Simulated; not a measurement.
Run report: Pt, geometry relaxation (part 1 of 2)

The run: geometry relaxation of Pt (R-3m, 2 atoms in the cell). Method and program: DFT r2SCAN, scalar-relativistic, plane waves, PAW, no spin polarisation.

The structure was made by swapping elements on the sites of another compound; it need not be a known phase. It belongs to a series of runs on one base structure; here: grey arsenic (A7) type (R-3m, No. 166). Figures and captions count atoms from 1; the log counts them from 0 in places.

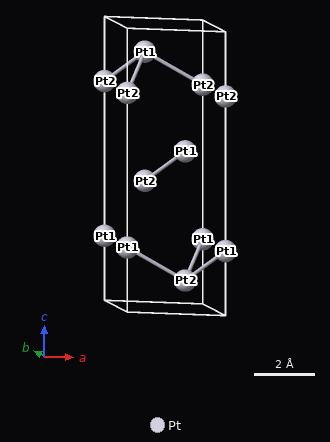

The input geometry (ball-and-stick view of the cell 3 times as large as that of the calculation, set on its symmetry axes, seen slightly off an axis; atoms are numbered from 1 in the order of the input). Near neighbours in the crystal (not all of them lie inside the picture): Pt has 3 Pt at 2.31 Å.

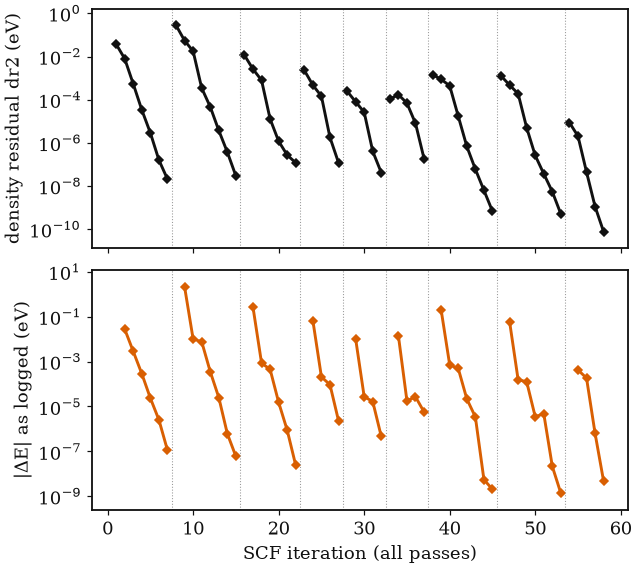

Convergence of the self-consistent field: density residual dr2 and size of the energy change against the SCF iteration. The dotted lines part the SCF passes of the relaxation: geometry steps, rejected trials and re-solves on a re-selected basis. The 9 passes take 5 to 8 iterations each, 58 in all.

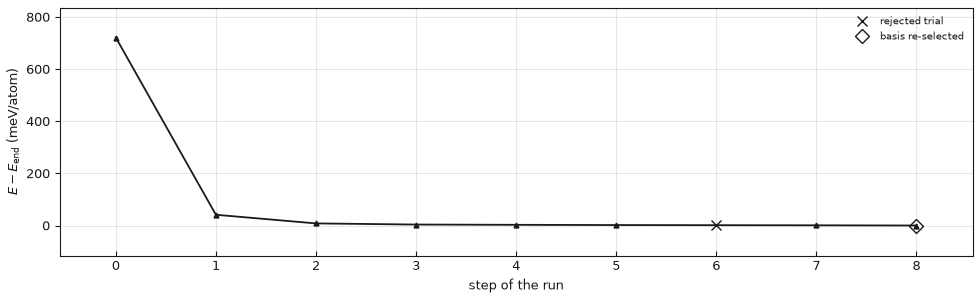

Progress of the relaxation, step by step (the first geometry is step 0 here and step 1 in the log).

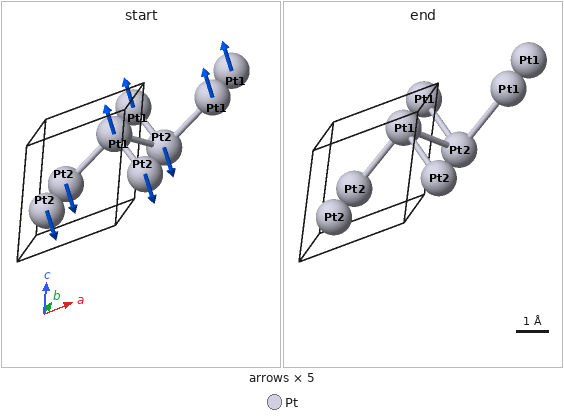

Before (left) and after (right) the relaxation, at one scale (ball-and-stick view of the reduced cell, repeated 2 × 2 × 1, seen slightly off an axis). The blue arrows give the displacements (without the part carried along by the change of the cell), magnified 5 times. Over 7 geometry steps the energy falls by 720 meV per atom. Largest force component: 6.6 eV/Å at the start, 0.0088 eV/Å at the end. The pressure goes from 40.95 to −0.21 GPa. The line search rejected the trial step at point 6 (counted from 0) and went back. The largest moves relative to the cell, 0.20 Å, are those of Pt1 and Pt2. The volume changes by +6.8 %, with a = b 3.453 → 3.685 Å (+6.7 %), c 3.772 → 3.680 Å (−2.4 %), α 62.8° → 59.9°, β 62.8° → 59.9°. Distances before and after: Pt1–Pt2 2.311 → 2.604 Å. Among the angles that change: Pt2–Pt1–Pt2 74.7° → 90.1°, Pt2–Pt1–Pt2 164.8° → 180.0°, Pt2–Pt1–Pt2 96.7° → 90.1°. The space group (tolerance 0.01 Å) goes from R-3m (No. 166) to Pm-3m (No. 221). A last SCF at the same geometry on a re-selected plane-wave basis shifts the energy by −0.8 meV per atom. (Atoms are counted from 1 in the order of the input.)

The input and output of the run follow.

## The input
```yaml
crystal:
  lattice:
    - [1.7265116134, 0.9968019447, 3.2016087902]
    - [-1.7265116134, 0.9968019447, 3.2016087902]
    - [0.0, -1.9936038895, 3.2016087902]
  atoms:
    - { symbol: Pt, position: [0.22754, 0.22754, 0.22754] }
    - { symbol: Pt, position: [0.77246, 0.77246, 0.77246] }
basis:
  ecutwfc: 500
kpoints:
  mp_grid: { grid: [6, 6, 6] }
hamiltonian:
  xc: r2scan
scf:
  occupations: { method: gaussian, width: 0.1 }
  lower_state_search: "off"
output:
  forces: true
  stress: true
  eigenvalues: true
relax:
  adjacent_minimum: "off"
  f_tol: 0.04
  max_steps: 70
  cell: { stress_tol: 0.4 }
```

## What the program printed
```
Engine: dft, aarch64-unknown-linux-gnu
Pseudopotentials: kind: paw
Pseudopotential: Pt, paw, valence charge 18, recommended cutoff 500 eV (meta_gga), Pt.paw
Functional definition: r2SCAN
  parameter k0 = 0.174
  parameter k1 = 0.065
  parameter a1 = 4.9479
  exchange = r2scan_x(k0 = k0, k1 = k1, a1 = a1)
  correlation = r2scan_c
Crystal: 2 atoms, lattice volume = 33.060 Å³
Basis set: ecut = 500 eV, 845 PW (Γ), exchange–correlation on 120×120×120 points (64 copies of the dense FFT grid, shifted against one another)
Bands: 22, of which v1, the nominal top of the filled ones, is band 18 counted from 1 (17 counted from 0)
Symmetry: 12 space group operations
Space group: R-3m (ITA 166), of the structure as read, at distance tolerance 3.2e-5 Å
k-points: 32 of 216
Non-local potential: Pt, projectors of the file, l = 0: 3, l = 1: 2, l = 2: 2, l = 3: 1
PAW form: soft (Blöchl's): semilocal exchange-correlation on the pseudo side does not see the compensation charge
PAW frozen core: Pt, regenerated for the run's functional (the file was generated under x = pbe(κ = 0.804, μ = 0.2195149727645171), c = pbe(β = 0.06672455060314922))
PAW one-centre angular grid: Pt, 590 points (default); XC on 160 Gauss nodes
Initial density: superposition of atomic densities (neutral atoms: chi_scale 0, normalization atom), corrected by the library's trained network
Initial wavefunctions: pseudopotential atomic-orbital guess
Functional: x = r2scan, c = r2scan; τ floored in thin density (d = 2e-4 eV/Å³)
SCF iter   1: F=-25071.272216 eV  HF=-25071.259926 eV  |F-HF|=1.23e-2  |Δ(HF+E_count)|=         —  Δρ=1.28e-2  dr2=3.75e-2  dr2_τ=7.96e-2  ethr=1.77e-3  ⟨swp⟩=5.2  Hψ=3142  notcnv=0
preconditioner: auto → Kerker (q_TF=auto, 2.767 Å⁻¹)  [metal: Δε(μ)=0.052 eV  Ē_g=9.456 eV  σ=0.100 eV  W_gap=0.28  n_scr=14 (ndim 8)  ℏωp=28.9 eV  f_vac=0.000  D(μ)=2.32/eV (n_scr^D=20)]
SCF iter   2: F=-25071.288483 eV  HF=-25071.287685 eV  |F-HF|=7.98e-4  |Δ(HF+E_count)|=   2.78e-2  Δρ=6.61e-3  dr2=7.95e-3  dr2_τ=1.01e-3  ethr=1.04e-4  ⟨swp⟩=2.0  Hψ=1489  notcnv=0  defer=3
SCF iter   3: F=-25071.290710 eV  HF=-25071.290503 eV  |F-HF|=2.07e-4  |Δ(HF+E_count)|=   2.82e-3  Δρ=1.63e-3  dr2=5.36e-4  dr2_τ=5.14e-5  ethr=2.21e-5  ⟨swp⟩=2.1  Hψ=1145  notcnv=0  defer=3
SCF iter   4: F=-25071.290811 eV  HF=-25071.290790 eV  |F-HF|=2.11e-5  |Δ(HF+E_count)|=   2.87e-4  Δρ=3.92e-4  dr2=3.38e-5  dr2_τ=3.69e-6  ethr=1.49e-6  ⟨swp⟩=2.0  Hψ=1144  notcnv=0  defer=3
SCF iter   5: F=-25071.290816 eV  HF=-25071.290814 eV  |F-HF|=2.02e-6  |Δ(HF+E_count)|=   2.34e-5  Δρ=1.04e-4  dr2=2.91e-6  dr2_τ=2.01e-7  ethr=9.39e-8  ⟨swp⟩=2.2  Hψ=1103  notcnv=0  defer=3
SCF iter   6: F=-25071.290816 eV  HF=-25071.290816 eV  |F-HF|=7.17e-8  |Δ(HF+E_count)|=   2.53e-6  Δρ=2.54e-5  dr2=1.61e-7  dr2_τ=1.95e-8  ethr=8.07e-9  ⟨swp⟩=2.0  Hψ=1021  notcnv=0  defer=3
SCF iter   7: F=-25071.290816 eV  HF=-25071.290816 eV  |F-HF|=5.28e-9  |Δ(HF+E_count)|=   1.12e-7  Δρ=8.06e-6  dr2=2.11e-8  dr2_τ=1.08e-9  ethr=2.78e-10  ⟨swp⟩=5.2  Hψ=2699  notcnv=0
SCF 1 converged in 7 iterations: F = -25071.290816 eV  dr2 = 2.11e-8
  greatest PAW one-centre occupation: 1.000 electrons in one spin orbital (limit 2), on the Pt atom at site 1 (counted from 0), in its partial waves of l = 0
relax step   1: F+E_penalty+E_count = -25071.29081624 eV  Δ(F+E_penalty+E_count) = +0.000e0 eV  max|allowed force component| = 6.582e0 eV/Å  Δτ_max = 0.0000 Å  P = +40.948 GPa  Ω = 33.060 Å³  (7 SCF iters, dr2 threshold 1.00e-7 eV, accepted)
Crystal: 2 atoms, lattice volume = 35.948 Å³
Basis set: ecut = 500 eV, 917 PW (Γ), exchange–correlation on 120×120×120 points (64 copies of the dense FFT grid, shifted against one another)
Initial density: handed on by an earlier stage of this run
Initial wavefunctions: those handed on with the density
iter 1 solved again at ethr=7.76e-4 eV; its pass at ethr=3.10e-3 eV (dr2=2.79e-1 eV) is discarded
SCF iter   1: F=-25072.368254 eV  HF=-25070.502594 eV  |F-HF|=1.87e0  |Δ(HF+E_count)|=         —  Δρ=3.85e-2  dr2=2.81e-1  dr2_τ=1.19e1  ethr=7.76e-4  ⟨swp⟩=1.0  Hψ=4356  notcnv=0
preconditioner: auto → Kerker (q_TF=auto, 2.729 Å⁻¹)  [metal: Δε(μ)=0.022 eV  Ē_g=8.479 eV  σ=0.100 eV  W_gap=0.12  n_scr=14 (ndim 8)  ℏωp=27.7 eV  f_vac=0.000  D(μ)=5.23/eV (n_scr^D=70)]
SCF iter   2: F=-25072.636669 eV  HF=-25072.632290 eV  |F-HF|=4.38e-3  |Δ(HF+E_count)|=    2.13e0  Δρ=2.10e-2  dr2=5.49e-2  dr2_τ=1.53e-2  ethr=7.76e-4  ⟨swp⟩=2.3  Hψ=1521  notcnv=0
SCF iter   3: F=-25072.646726 eV  HF=-25072.642282 eV  |F-HF|=4.44e-3  |Δ(HF+E_count)|=   9.99e-3  Δρ=1.20e-2  dr2=1.77e-2  dr2_τ=2.49e-3  ethr=1.52e-4  ⟨swp⟩=1.0  Hψ=1088  notcnv=0
SCF iter   4: F=-25072.650271 eV  HF=-25072.650006 eV  |F-HF|=2.65e-4  |Δ(HF+E_count)|=   7.72e-3  Δρ=1.25e-3  dr2=3.48e-4  dr2_τ=6.94e-5  ethr=4.93e-5  ⟨swp⟩=2.0  Hψ=1136  notcnv=0
SCF iter   5: F=-25072.650373 eV  HF=-25072.650362 eV  |F-HF|=1.08e-5  |Δ(HF+E_count)|=   3.56e-4  Δρ=3.93e-4  dr2=4.71e-5  dr2_τ=2.99e-6  ethr=9.66e-7  ⟨swp⟩=2.0  Hψ=1200  notcnv=0
SCF iter   6: F=-25072.650388 eV  HF=-25072.650388 eV  |F-HF|=3.17e-8  |Δ(HF+E_count)|=   2.51e-5  Δρ=9.95e-5  dr2=3.78e-6  dr2_τ=2.32e-7  ethr=1.31e-7  ⟨swp⟩=2.0  Hψ=1022  notcnv=0
SCF iter   7: F=-25072.650388 eV  HF=-25072.650388 eV  |F-HF|=2.44e-8  |Δ(HF+E_count)|=   6.10e-7  Δρ=2.70e-5  dr2=3.74e-7  dr2_τ=1.57e-8  ethr=1.05e-8  ⟨swp⟩=2.0  Hψ=972  notcnv=0
SCF iter   8: F=-25072.650388 eV  HF=-25072.650388 eV  |F-HF|=7.16e-9  |Δ(HF+E_count)|=   5.95e-8  Δρ=1.02e-5  dr2=2.97e-8  dr2_τ=2.62e-9  ethr=5.56e-10  ⟨swp⟩=5.2  Hψ=2710  notcnv=0
SCF 2 converged in 8 iterations: F = -25072.650388 eV  dr2 = 2.97e-8
relax step   2: F+E_penalty+E_count = -25072.65038822 eV  Δ(F+E_penalty+E_count) = -1.360e0 eV  max|allowed force component| = 1.079e0 eV/Å  Δτ_max = 0.1600 Å  P = -2.341 GPa  Ω = 35.948 Å³  energy of the carried Pulay correction = -1.279e-3 eV  (8 SCF iters, dr2 threshold 2.00e-7 eV, accepted)
Crystal: 2 atoms, lattice volume = 35.562 Å³
iter 1 solved again at ethr=3.19e-5 eV; its pass at ethr=3.10e-3 eV (dr2=1.15e-2 eV) is discarded
SCF iter   1: F=-25072.701136 eV  HF=-25072.452312 eV  |F-HF|=2.49e-1  |Δ(HF+E_count)|=         —  Δρ=8.65e-3  dr2=1.15e-2  dr2_τ=7.18e-1  ethr=3.19e-5  ⟨swp⟩=1.1  Hψ=3809  notcnv=0
preconditioner: auto → Kerker (q_TF=auto, 2.734 Å⁻¹)  [metal: Δε(μ)=0.006 eV  Ē_g=8.546 eV  σ=0.100 eV  W_gap=0.03  n_scr=14 (ndim 8)  ℏωp=27.8 eV  f_vac=0.000  D(μ)=2.80/eV (n_scr^D=26)]
SCF iter   2: F=-25072.716341 eV  HF=-25072.715440 eV  |F-HF|=9.02e-4  |Δ(HF+E_count)|=   2.63e-1  Δρ=5.21e-3  dr2=2.62e-3  dr2_τ=3.21e-4  ethr=3.19e-5  ⟨swp⟩=2.0  Hψ=1534  notcnv=0
SCF iter   3: F=-25072.716631 eV  HF=-25072.716296 eV  |F-HF|=3.35e-4  |Δ(HF+E_count)|=   8.57e-4  Δρ=2.72e-3  dr2=7.99e-4  dr2_τ=1.08e-4  ethr=7.28e-6  ⟨swp⟩=1.0  Hψ=840  notcnv=0
SCF iter   4: F=-25072.716757 eV  HF=-25072.716747 eV  |F-HF|=1.03e-5  |Δ(HF+E_count)|=   4.51e-4  Δρ=2.67e-4  dr2=1.29e-5  dr2_τ=1.71e-6  ethr=2.22e-6  ⟨swp⟩=2.3  Hψ=1220  notcnv=0
SCF iter   5: F=-25072.716763 eV  HF=-25072.716762 eV  |F-HF|=5.62e-7  |Δ(HF+E_count)|=   1.52e-5  Δρ=6.83e-5  dr2=1.20e-6  dr2_τ=1.08e-7  ethr=3.60e-8  ⟨swp⟩=2.0  Hψ=1128  notcnv=0
SCF iter   6: F=-25072.716763 eV  HF=-25072.716763 eV  |F-HF|=7.03e-8  |Δ(HF+E_count)|=   8.74e-7  Δρ=2.30e-5  dr2=2.75e-7  dr2_τ=1.03e-8  ethr=5.56e-10  ⟨swp⟩=5.0  Hψ=3034  notcnv=0
SCF iter   7: F=-25072.716763 eV  HF=-25072.716763 eV  |F-HF|=5.27e-8  |Δ(HF+E_count)|=   2.35e-8  Δρ=1.45e-5  dr2=1.20e-7  dr2_τ=1.72e-9  ethr=5.56e-10  ⟨swp⟩=4.0  Hψ=2248  notcnv=0
SCF 3 converged in 7 iterations: F = -25072.716763 eV  dr2 = 1.20e-7
relax step   3: F+E_penalty+E_count = -25072.71676331 eV  Δ(F+E_penalty+E_count) = -6.638e-2 eV  max|allowed force component| = 3.475e-1 eV/Å  Δτ_max = 0.0419 Å  P = -1.733 GPa  Ω = 35.562 Å³  energy of the carried Pulay correction = -1.115e-3 eV  (7 SCF iters, dr2 threshold 2.00e-7 eV, accepted)
Crystal: 2 atoms, lattice volume = 35.123 Å³
Basis set: ecut = 500 eV, 899 PW (Γ), exchange–correlation on 120×120×120 points (64 copies of the dense FFT grid, shifted against one another)
iter 1 solved again at ethr=7.01e-6 eV; its pass at ethr=3.10e-3 eV (dr2=2.53e-3 eV) is discarded
SCF iter   1: F=-25072.722382 eV  HF=-25072.658098 eV  |F-HF|=6.43e-2  |Δ(HF+E_count)|=         —  Δρ=3.96e-3  dr2=2.30e-3  dr2_τ=1.64e-1  ethr=7.01e-6  ⟨swp⟩=1.9  Hψ=4038  notcnv=0
preconditioner: auto → Kerker (q_TF=auto, 2.740 Å⁻¹)  [metal: Δε(μ)=0.026 eV  Ē_g=8.627 eV  σ=0.100 eV  W_gap=0.14  n_scr=14 (ndim 8)  ℏωp=28.0 eV  f_vac=0.000  D(μ)=2.99/eV (n_scr^D=32)]
SCF iter   2: F=-25072.725320 eV  HF=-25072.725095 eV  |F-HF|=2.26e-4  |Δ(HF+E_count)|=   6.70e-2  Δρ=2.32e-3  dr2=4.75e-4  dr2_τ=8.48e-5  ethr=6.39e-6  ⟨swp⟩=2.0  Hψ=1456  notcnv=0
SCF iter   3: F=-25072.725379 eV  HF=-25072.725302 eV  |F-HF|=7.64e-5  |Δ(HF+E_count)|=   2.08e-4  Δρ=1.23e-3  dr2=1.46e-4  dr2_τ=1.97e-5  ethr=1.32e-6  ⟨swp⟩=1.0  Hψ=832  notcnv=0
SCF iter   4: F=-25072.725397 eV  HF=-25072.725396 eV  |F-HF|=1.82e-6  |Δ(HF+E_count)|=   9.33e-5  Δρ=1.16e-4  dr2=1.80e-6  dr2_τ=4.02e-7  ethr=4.05e-7  ⟨swp⟩=2.2  Hψ=1074  notcnv=0
SCF iter   5: F=-25072.725398 eV  HF=-25072.725398 eV  |F-HF|=1.69e-7  |Δ(HF+E_count)|=   2.32e-6  Δρ=2.71e-5  dr2=1.22e-7  dr2_τ=1.91e-8  ethr=5.56e-10  ⟨swp⟩=6.0  Hψ=3189  notcnv=0
SCF 4 converged in 5 iterations: F = -25072.725398 eV  dr2 = 1.22e-7
relax step   4: F+E_penalty+E_count = -25072.72539807 eV  Δ(F+E_penalty+E_count) = -8.635e-3 eV  max|allowed force component| = 1.374e-1 eV/Å  Δτ_max = 0.0189 Å  P = +0.847 GPa  Ω = 35.123 Å³  energy of the carried Pulay correction = -9.249e-4 eV  (5 SCF iters, dr2 threshold 2.00e-7 eV, accepted)
Crystal: 2 atoms, lattice volume = 35.171 Å³
Basis set: ecut = 500 eV, 893 PW (Γ), exchange–correlation on 120×120×120 points (64 copies of the dense FFT grid, shifted against one another)
iter 1 solved again at ethr=6.73e-7 eV; its pass at ethr=3.10e-3 eV (dr2=2.42e-4 eV) is discarded
SCF iter   1: F=-25072.726956 eV  HF=-25072.717087 eV  |F-HF|=9.87e-3  |Δ(HF+E_count)|=         —  Δρ=1.34e-3  dr2=2.50e-4  dr2_τ=2.15e-2  ethr=6.73e-7  ⟨swp⟩=2.0  Hψ=4324  notcnv=0
preconditioner: auto → Kerker (q_TF=auto, 2.739 Å⁻¹)  [metal: Δε(μ)=0.025 eV  Ē_g=8.643 eV  σ=0.100 eV  W_gap=0.14  n_scr=14 (ndim 8)  ℏωp=28.0 eV  f_vac=0.000  D(μ)=3.06/eV (n_scr^D=32)]
SCF iter   2: F=-25072.727533 eV  HF=-25072.727504 eV  |F-HF|=2.84e-5  |Δ(HF+E_count)|=   1.04e-2  Δρ=8.66e-4  dr2=8.06e-5  dr2_τ=1.20e-5  ethr=6.73e-7  ⟨swp⟩=2.0  Hψ=1417  notcnv=0
SCF iter   3: F=-25072.727544 eV  HF=-25072.727532 eV  |F-HF|=1.24e-5  |Δ(HF+E_count)|=   2.73e-5  Δρ=4.91e-4  dr2=2.65e-5  dr2_τ=3.45e-6  ethr=2.24e-7  ⟨swp⟩=1.0  Hψ=704  notcnv=0
SCF iter   4: F=-25072.727549 eV  HF=-25072.727548 eV  |F-HF|=3.95e-7  |Δ(HF+E_count)|=   1.66e-5  Δρ=5.04e-5  dr2=4.10e-7  dr2_τ=1.32e-7  ethr=7.36e-8  ⟨swp⟩=2.1  Hψ=1046  notcnv=0
SCF iter   5: F=-25072.727549 eV  HF=-25072.727549 eV  |F-HF|=4.90e-8  |Δ(HF+E_count)|=   4.60e-7  Δρ=1.51e-5  dr2=4.22e-8  dr2_τ=5.57e-9  ethr=5.56e-10  ⟨swp⟩=5.0  Hψ=2966  notcnv=0
SCF 5 converged in 5 iterations: F = -25072.727549 eV  dr2 = 4.22e-8
```

The r2SCAN cell relaxation behind this (2 atoms in its input) took 40 s on one thread (processor not recorded). The program was a development build.
